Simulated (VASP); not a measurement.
## What a change does: single-point calculation on Si

System: Si (I4₁/amd, 2 atoms in the cell).
Method of run 1: DFT, plane waves, PAW, settings varied from a PBE run (VASP 6.6.1).

The structure was built on a prototype by a generator. The geometry comes from this level: r2SCAN (a point of a series of strains). 

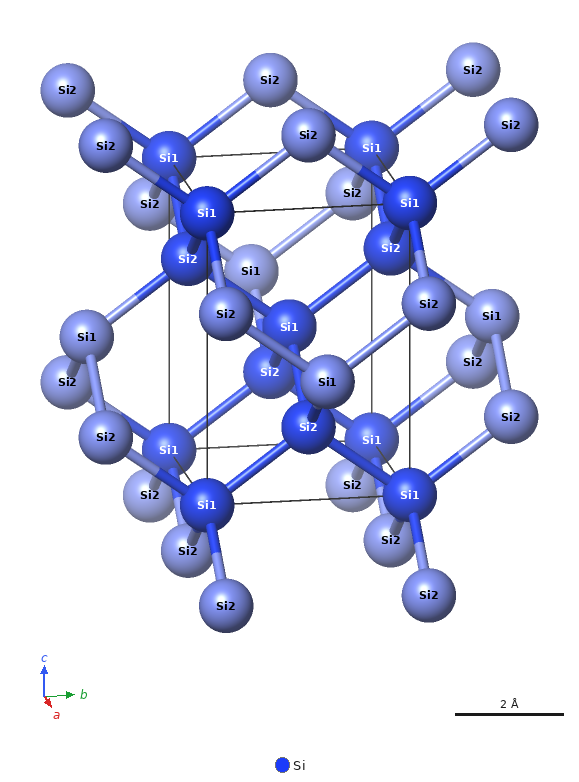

Figure 1. The input geometry (ball-and-stick view of the cell 2 times as large as that of the calculation, set on its symmetry axes, seen slightly off an axis; neighbours outside the cell are drawn fainter; atoms are numbered from 1 in the order of the input). Near neighbours in the crystal (not all of them lie inside the picture): Si has 4 Si at 2.39 Å.

## INCAR, run 1
```
ENCUT = 520.000000
SIGMA = 0.020000
EDIFF = 1.00e-07
GGA = PE
PREC = Accurate
IBRION = -1
ISIF = 2
ISMEAR = -1
NBANDS = 11
NSW = 0
LASPH = .TRUE.
LCHARG = .FALSE.
LWAVE = .FALSE.
LREAL = .FALSE.
AMIX = 0.2
NELM = 55
```

## KPOINTS, run 1
```
KPOINTS created by Atomic Simulation Environment
0
Gamma
10 10 10
0 0 0
```

## POSCAR, run 1
```
Si
 1.0000000000000000
     0.0000000000000000    2.7221188957000000    2.7221188957000000
     2.8310036515000001    0.0000000000000000    2.7221188957000000
     2.8310036515000001    2.7221188957000000    0.0000000000000000
 Si
   2
Cartesian
  0.0000000000000000  0.0000000000000000  0.0000000000000000
  1.4155018257499998  1.3610594478499998  1.3610594478499998
```

Command:
```bash
mpirun -np 1 vasp_std
```

Hardware: 1 CPU thread, shared host.

## OSZICAR and lines of OUTCAR (run 1)
```
N       E                     dE             d eps       ncg     rms          rms(c)
DAV:   1     0.607686026545E+01    0.60769E+01   -0.31171E+03  2244   0.556E+02
DAV:   2    -0.104158380563E+02   -0.16493E+02   -0.15810E+02  2973   0.812E+01
DAV:   3    -0.109781398381E+02   -0.56230E+00   -0.56060E+00  2913   0.127E+01
DAV:   4    -0.109824415862E+02   -0.43017E-02   -0.43012E-02  2722   0.139E+00
DAV:   5    -0.109824851342E+02   -0.43548E-04   -0.43547E-04  2865   0.131E-01    0.458E+00
DAV:   6    -0.109236450368E+02    0.58840E-01   -0.14321E-02  2618   0.491E-01    0.369E+00
DAV:   7    -0.108263902033E+02    0.97255E-01   -0.21873E-01  2496   0.200E+00    0.200E-01
DAV:   8    -0.108276307437E+02   -0.12405E-02   -0.69178E-03  2625   0.459E-01    0.139E-01
DAV:   9    -0.108283374024E+02   -0.70666E-03   -0.78280E-04  2598   0.155E-01    0.987E-02
DAV:  10    -0.108283571408E+02   -0.19738E-04   -0.14722E-05  2896   0.248E-02    0.589E-02
DAV:  11    -0.108284266691E+02   -0.69528E-04   -0.11190E-04  2525   0.557E-02    0.182E-02
DAV:  12    -0.108284268690E+02   -0.19987E-06   -0.61215E-07  2797   0.525E-03    0.205E-02
DAV:  13    -0.108284267859E+02    0.83084E-07   -0.43003E-08  1972   0.138E-03
   1 F= -.10828427E+02 E0= -.10828427E+02  d E =-.333834E-07
[... from OUTCAR:]
   NELECT =       8.0000    total number of electrons
 E-fermi :   5.6811
  free  energy   TOTEN  =       -10.8284267859 eV
  energy  without entropy=      -10.8284267525  energy(sigma->0) =      -10.82842677
```

The input of run 2 differs as follows (lines with − go, lines with + come):
```diff
-SIGMA = 0.020000
-ISMEAR = -1
-NELM = 55
+BMIX = 0.0001
+ISMEAR = 1
+SIGMA = 0.5
+NELM = 89
-10 10 10
+8 8 8
```

What does this change do to the results?

The energy of run 2 (smearing taken to zero) is 1.5 meV per atom higher, the joint effect of these numerical settings. The SCF takes 12 iterations against 13. The irreducible k-points go from 102 to 59.

## OSZICAR and lines of OUTCAR (run 2)
```
N       E                     dE             d eps       ncg     rms          rms(c)
DAV:   1     0.567638399548E+01    0.56764E+01   -0.31229E+03  1298   0.554E+02
DAV:   2    -0.104897977582E+02   -0.16166E+02   -0.15577E+02  1635   0.833E+01
DAV:   3    -0.109743245849E+02   -0.48453E+00   -0.48335E+00  1733   0.120E+01
DAV:   4    -0.109778071069E+02   -0.34825E-02   -0.34820E-02  1524   0.129E+00
DAV:   5    -0.109778461448E+02   -0.39038E-04   -0.39038E-04  1673   0.129E-01    0.459E+00
DAV:   6    -0.109084333290E+02    0.69413E-01   -0.22198E-02  1490   0.612E-01    0.367E+00
DAV:   7    -0.108236325735E+02    0.84801E-01   -0.21876E-01  1454   0.202E+00    0.543E-01
DAV:   8    -0.108222894250E+02    0.13431E-02   -0.84227E-03  1466   0.474E-01    0.152E-01
DAV:   9    -0.108223114597E+02   -0.22035E-04   -0.23958E-04  1613   0.899E-02    0.107E-01
DAV:  10    -0.108223365934E+02   -0.25134E-04   -0.15557E-05  1539   0.236E-02    0.371E-02
DAV:  11    -0.108223388516E+02   -0.22582E-05   -0.24840E-05  1477   0.245E-02    0.622E-03
DAV:  12    -0.108223388893E+02   -0.37747E-07   -0.38750E-07  1571   0.396E-03
   1 F= -.10822339E+02 E0= -.10825489E+02  d E =0.945029E-02
[... from OUTCAR:]
   NELECT =       8.0000    total number of electrons
 E-fermi :   5.6784
  free  energy   TOTEN  =       -10.8223388893 eV
  energy  without entropy=      -10.8317891811  energy(sigma->0) =      -10.82548899
```

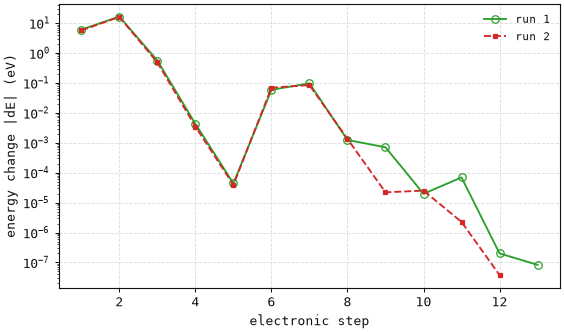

Figure 2. Convergence of the two runs: energy change |dE| against the electronic step. Run 1 takes 13 steps in all, and run 2 takes 12.

## The two runs side by side

```csv
quantity,run 1,run 2
outcome,converged,converged
free energy per atom (eV),−5.4142,−5.4112
"energy per atom, smearing taken to zero (eV)",−5.4142,−5.4127
gap on the mesh (eV),0.45,0.48
pressure (GPa),−2.20,−2.20
largest force (eV/Å),0.000,0.000
SCF iterations,13,12
irreducible k-points,102,59
```

For run 2: These settings are looser than, or depart from, a standard set-up, so the numbers are not reference values for this system.

Time and hardware: of two timed runs behind this (inputs of 2 atoms), the shorter took 26 s of wall time and the longer 46 s, on one MPI rank of Intel Xeon Platinum 8488C. The machines were shared with other jobs.
